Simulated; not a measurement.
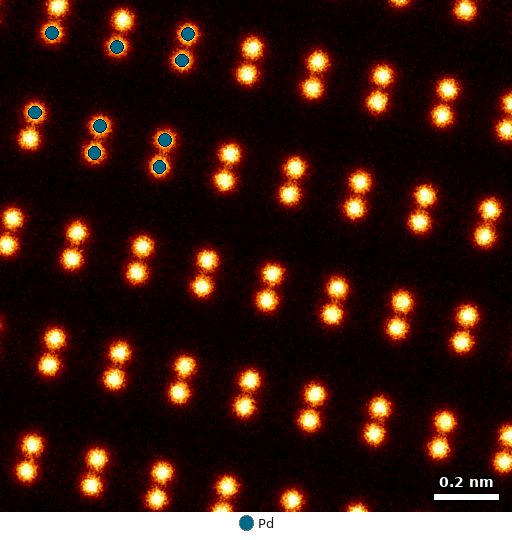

Z-contrast image of Pd (Fd-3m, No. 227) along [211]. Simulation: incoherent imaging, intensity Z^1.8 per atom, probe width 0.50 Å, thin sample. The probe carries 25 % of its weight in a tail 2.5 times as wide. Shot noise was added. Atomic positions: the geometry given to an electronic-structure calculation, possibly off equilibrium; the starting structure was generated, so it need not be a known form of this composition.

Coloured dots in one corner mark the columns of the model.

Q: What can be read from this image?

A: The columns repeat on a rectangular net of 2.09 × 3.41 Å (plane group p2mm). All columns are alike (Pd). The shortest distance between visible columns is 0.85 Å in projection. Along the beam the structure repeats every 7.23 Å (by the cell; the image doesn't show it).

Run time: the run behind this (2 atoms in its input) took 2.3 s of wall time on 2 threads of Arm Neoverse V2. The host was shared, so the time is rough. The program was a development build.
